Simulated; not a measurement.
System: GaBi.

Input file:

```
crystal:
  lattice:
    - [0.0, 3.1663369856, 3.1663369856]
    - [3.1663369856, 0.0, 3.1663369856]
    - [3.1663369856, 3.1663369856, 0.0]
  atoms:
    - { symbol: Ga, position: [0.0, 0.0, 0.0] }
    - { symbol: Bi, position: [0.25, 0.25, 0.25] }
basis:
  ecutwfc: 420
kpoints:
  mp_grid: { grid: [12, 12, 12] }
  band_path:
    path:
      - [0.0, 0.0, 0.0]
      - [-0.5, -0.5, 0.0]
      - [-0.375, -0.375, 0.25]
      - [-0.375, 0.0, 0.375]
      - [0.0, 0.0, 0.5]
      - [-0.5, -0.25, 0.25]
    npoints: 1
hamiltonian:
  xc: lda
scf:
  occupations: { method: gaussian, width: 0.1 }
  n_extra_bands: 4
output:
  forces: true
  stress: true
  eigenvalues: true
  write_density: true
  write_potential: true
  elf: true
  volumetric_format: npy
```

Run with:

```sh
dft run input.yaml --threads 2 --pin off --max-ram 5120MiB --backend cpu --events-out ev --progress --plain --runs-dir out
```

Below, planes, directions and counts refer to the conventional cell (a = 6.33 Å, b = 6.33 Å, c = 6.33 Å, α = 90.00°, β = 90.00°, γ = 90.00°).

Space group F-43m; a generated structure, not necessarily the stable one.

Computed with DFT LDA, scalar-relativistic, plane waves, PAW.

What will maps of the valence pseudo-density and electron localisation function show?

Ga–Bi (2.74 Å): the density is about 0.37 e/Å³ at the midpoint; the ELF reaches about 0.60 near the midpoint.

Does the calculation give a band gap?

It has no gap at the Fermi level at this level of theory.

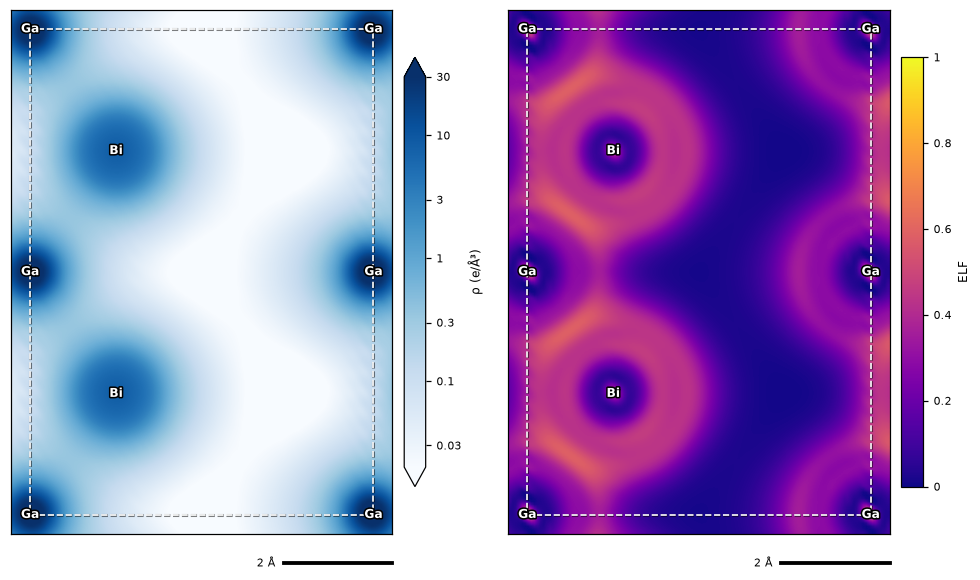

Computed valence pseudo-density and electron localisation function on the (011) plane of the conventional cell, in this order. 

The density is the valence pseudo-density of a PAW calculation; it isn't the true density close to the nuclei.

Timing: the run behind this (2 atoms in its input) took 4.3 s (wall time) on 2 threads of Intel Xeon Platinum 8488C (Sapphire Rapids), with a peak memory of 0.45 GiB. The host was shared, so the time is rough. The program was a development build.
